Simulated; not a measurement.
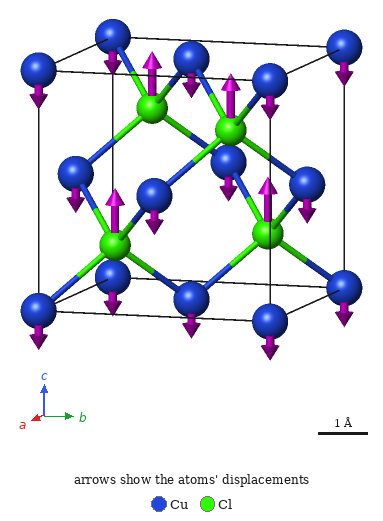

One vibrational mode of a crystal of CuCl (a generated structure) at a fixed volume at the zone centre. The purple arrows give the relative displacements of the atoms. A ball-and-stick model of the conventional cell (4 times the calculation's cell), seen slightly off an axis. Lengths and directions refer to the drawn axes.

Level of theory: DFT LDA, scalar-relativistic, plane waves, PAW.

Input
```yaml
crystal:
  lattice:
    - [0.0, 2.4957, 2.4957]
    - [2.4957, 0.0, 2.4957]
    - [2.4957, 2.4957, 0.0]
  atoms:
    - { symbol: Cu, position: [0.0, 0.0, 0.0] }
    - { symbol: Cl, position: [0.25, 0.25, 0.25] }
basis:
  ecutwfc: 420
kpoints:
  mp_grid: { grid: [10, 10, 10] }
hamiltonian:
  xc: lda
scf:
  occupations: { method: fixed }
output:
  eigenvalues: true
phonons:
  method: dfpt
  dielectric: true
  rigid_motions: translations
  eigenvectors: true
```

Launched with:
```bash
dft run input.yaml --threads 1 --pin off --max-ram 1228MiB --backend cpu --events-out ev --progress --plain --runs-dir out
```

Frequencies are those without the non-analytic (LO–TO) term.

Question: Describe the mode and give its frequency.

Answer: This is the T₂ mode (triply degenerate; one member of the set is drawn) at 271 cm⁻¹, the only optical level, infrared- and Raman-active by symmetry. The Cl sublattice moves against the Cu sublattice, along c; the kinetic energy is shared as Cl 64 %, Cu 36 %. Its infrared intensity is 2 (D/Å)²/amu for the set. The value is the transverse one; the longitudinal partner lies at 286 cm⁻¹.

The LDA phonon run behind this took 2.1 min of wall time on one thread (processor not recorded). The program was a development build.
